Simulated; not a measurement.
**AlIn$_{2}$N$_{3}$: density, localisation and related maps**

Input

```
crystal:
  lattice:
    - [3.1704562237, 0.0, 0.0]
    - [-1.5852281119, 2.7456956313, 0.0]
    - [0.0, 0.0, 7.766]
  atoms:
    - { symbol: Al, position: [0.0, 0.0, 0.0] }
    - { symbol: In, position: [0.6666666667, 0.3333333333, 0.6666666667] }
    - { symbol: In, position: [0.3333333333, 0.6666666667, 0.3333333333] }
    - { symbol: "N", position: [0.6666666667, 0.3333333333, 0.9166666667] }
    - { symbol: "N", position: [0.3333333333, 0.6666666667, 0.5833333333] }
    - { symbol: "N", position: [0.0, 0.0, 0.25] }
kpoints:
  mp_grid: { grid: [12, 12, 4] }
hamiltonian:
  xc: pbe
scf:
  occupations: { method: fermi_dirac, width: 0.02 }
relax:
  f_tol: 0.005
  cell: {}
output:
  write_density: true
  write_potential: true
  elf: true
  volumetric_format: npy
```

Command:

```sh
dft run input.yaml --threads 4 --pin off --max-ram 6451MiB --backend cpu --events-out ev --progress --plain --runs-dir out
```

Below, planes, directions and counts refer to the conventional cell (a = 3.41 Å, b = 3.41 Å, c = 8.45 Å, α = 90.00°, β = 90.00°, γ = 120.00°).

The fields are those of the run's last geometry, not of the input's.

Space group P3m1; started from the ordered alloy on zincblende lattice prototype, which need not be the ambient phase.

Level of theory: DFT, PBE, plane waves, PAW.

In a PAW calculation such maps are meaningful between the atoms, not at the nuclei.

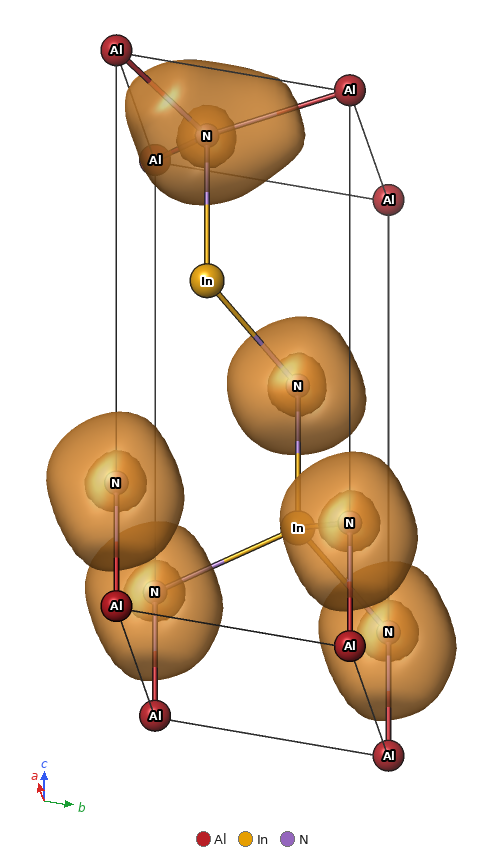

Figure 1. Isosurface of the electron localisation function at 0.65 (orange), seen at an oblique angle. Core shells and regions of very low density are left out. Sticks mark near contacts.

### Where are the electrons localised?

The surface consists of two regions on N in which the atom's valence shell and bonds are merged and one region wrapped around N (its valence shell), counted in one cell of 6 atoms. Regions shared between cells count once. Profiles from the grid: Al–N (1.87 Å): the ELF peaks at about 0.90 between the atoms: a polar covalent bond. In–N (2.14 Å): the ELF peaks at about 0.85 in the valence shell of N, 0.7 Å from its nucleus, and is about 0.25 at the midpoint; no shared electron pair shows on this line.

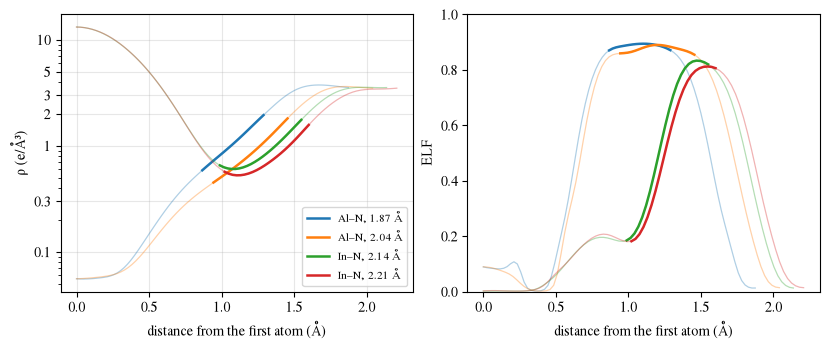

Figure 2. Valence pseudo-density and ELF along straight lines between neighbouring atoms. Thin, pale parts lie inside the atomic spheres.

### What can be read from the curves?

Al–N (1.87 Å): ρ at the midpoint is about 0.71 e/Å³; the ELF peaks at about 0.90 between the atoms; a polar covalent bond.
Al–N (2.04 Å): ρ at the midpoint is about 0.53 e/Å³; the ELF peaks at about 0.90 between the atoms, as expected for a polar covalent bond.
In–N (2.14 Å): ρ is about 0.6 e/Å³ halfway; the ELF peaks at about 0.85 in the valence shell of N, 0.7 Å from its nucleus, and is about 0.25 at the midpoint: no shared electron pair shows on this line.
In–N (2.21 Å): ρ at the midpoint is about 0.53 e/Å³; the ELF peaks at about 0.80 in the valence shell of N, 0.7 Å from its nucleus, and is about 0.25 at the midpoint: no localised pair shows between them.

### Does the calculation give a band gap?

It is gapped, with a Kohn–Sham gap of 0.27 eV at the computed k-points, an upper bound to the gap of this method.

Timing: the PBE relaxation behind this (6 atoms in its input) took 37 s of wall time on 4 threads of Arm Neoverse V1, with a peak memory of 0.49 GiB. The host was shared, so the time is rough. The program was a development build.
